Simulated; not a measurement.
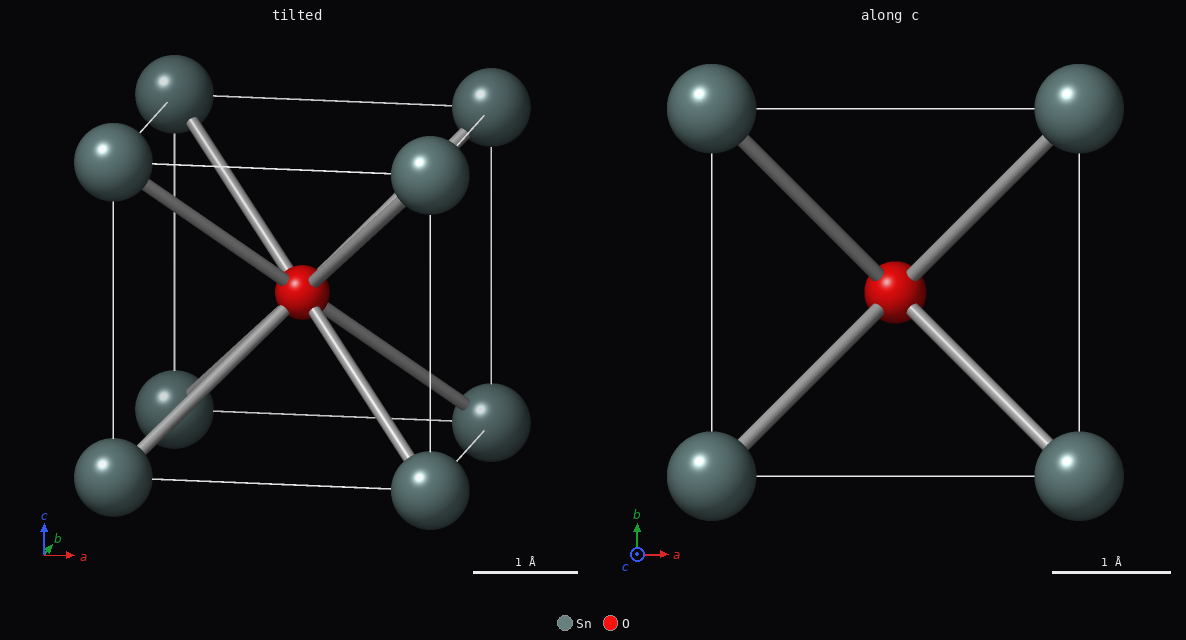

Structure drawing (ball-and-stick), viewed slightly off an axis and along the c axis. Lines trace the edges of the conventional unit cell. Cell: a = 3.13 Å, b = 3.13 Å, c = 3.13 Å, α = 90.00°, β = 90.00°, γ = 90.00°.

Provenance: a structure type filled with these elements by a generator (whether the compound takes this form wasn't checked). Earlier steps of the study may have refined or changed the cell and positions. It went into a calculation with the program.

Characterise what is shown.

The solid is SnO. It takes space group Pm-3m (No. 221) on a primitive cubic lattice. Prototype: caesium chloride (CsCl, B2) type. Content of the cell: 1 Sn, 1 O (Z = 1). Each Sn has eight O in a cubic arrangement at about 2.7 Å. Each O has eight Sn in a cubic arrangement at about 2.7 Å. The bonds build a three-dimensional framework.

All computed values are from the program, DFT PBE, scalar-relativistic, plane waves, PAW. Settings: a cutoff energy of 420 eV, an 18×18×18 mesh of k-points, Gaussian smearing of 0.1 eV, no spin polarisation.

What is the band gap, if any?

No gap: in this calculation bands cross the Fermi level.

What charge does Bader's analysis assign to each element?

Sn +1.17 e; O -1.17 e.

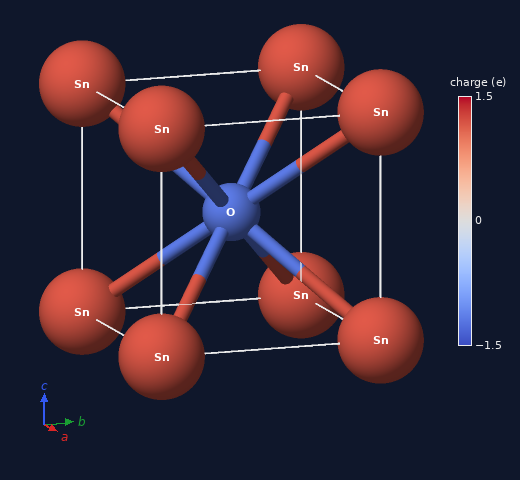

The atoms coloured by those charges. The run's cell of 2 atoms is drawn.

Is this an equilibrium geometry for the method given?

Yes. All forces vanish to within 0.01 eV/Å. The pressure is 0.0 GPa, close to zero.

The PBE single point behind this (2 atoms in its input) needed 19 s of wall time on one thread of Intel Xeon Platinum 8488C (Sapphire Rapids), with a peak memory of 0.44 GiB. The command was `dft run input.yaml --threads 1 --pin off --max-ram 2048MiB --backend cpu --events-out ev --progress --plain --runs-dir out`. The host was shared with other jobs. The program was a development build.
